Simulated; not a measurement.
Consider Re.

The calculation's input:

```
crystal:
  lattice:
    - [-1.542508901, 1.542508901, 1.542508901]
    - [1.542508901, -1.542508901, 1.542508901]
    - [1.542508901, 1.542508901, -1.542508901]
  atoms:
    - { symbol: Re, position: [0.0, 0.0, 0.0] }
basis:
  ecutwfc: 420
kpoints:
  mp_grid: { grid: [20, 20, 20] }
  band_path:
    path:
      - [0.0, 0.0, 0.0]
      - [0.5, -0.5, 0.5]
      - [0.0, 0.0, 0.5]
      - [0.25, 0.25, 0.25]
    npoints: 1
hamiltonian:
  xc: pbesol
scf:
  occupations: { method: gaussian, width: 0.1 }
  n_extra_bands: 8
output:
  eigenvalues: true
  write_density: true
  write_potential: true
  elf: true
  volumetric_format: npy
magnetization:
  noncollinear: true
  spin_orbit: true
```

Run with:

```sh
dft run input.yaml --threads 1 --pin off --max-ram 2560MiB --backend cpu --events-out ev --progress --plain --runs-dir out
```

Below, planes, directions and counts refer to the conventional cell (a = 3.09 Å, b = 3.09 Å, c = 3.09 Å, α = 90.00°, β = 90.00°, γ = 90.00°).

Space group Im-3m; a generated structure, not necessarily the stable one.

Level of theory: DFT PBEsol, spin-orbit coupling, plane waves, PAW.

What can the converged valence pseudo-density and electron localisation function tell about the bonding?

Answer. Re–Re (2.67 Å): ρ is about 0.49 e/Å³ halfway; the ELF is about 0.40 at the midpoint.

Does the calculation give a band gap?

Answer. It has no gap at the Fermi level at this level of theory.

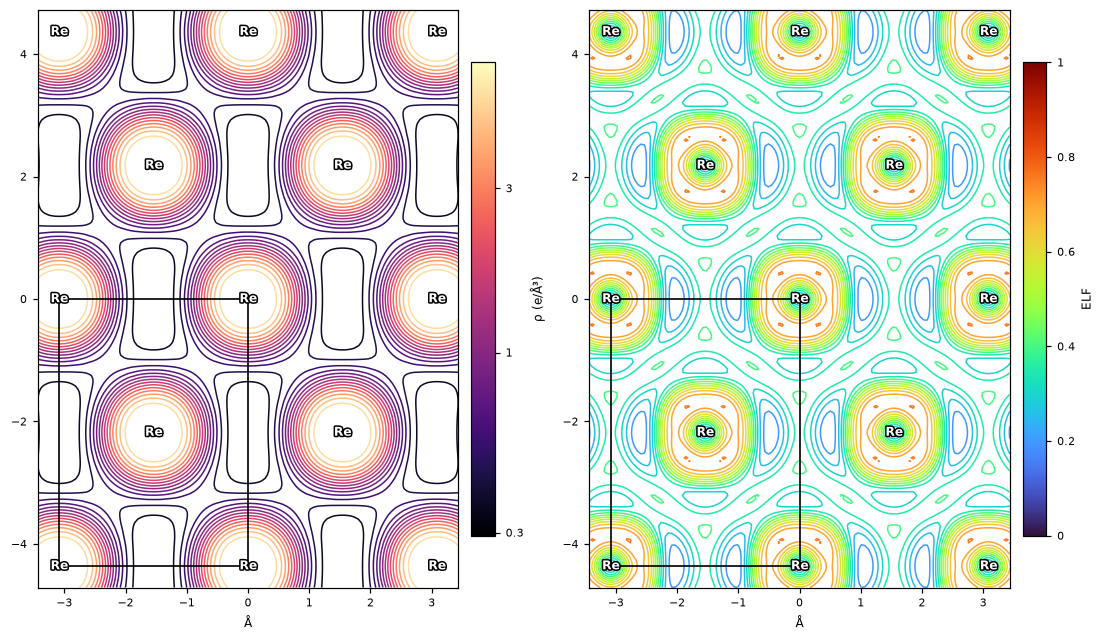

Computed valence pseudo-density and electron localisation function on the (011) plane of the conventional cell, in this order. 

The density is the valence pseudo-density of a PAW calculation; it isn't the true density close to the nuclei.

Timing: the run behind this took 22 s on one thread of Arm Neoverse V1, with a peak memory of 0.44 GiB. The host was shared with other jobs. The program was a development build.
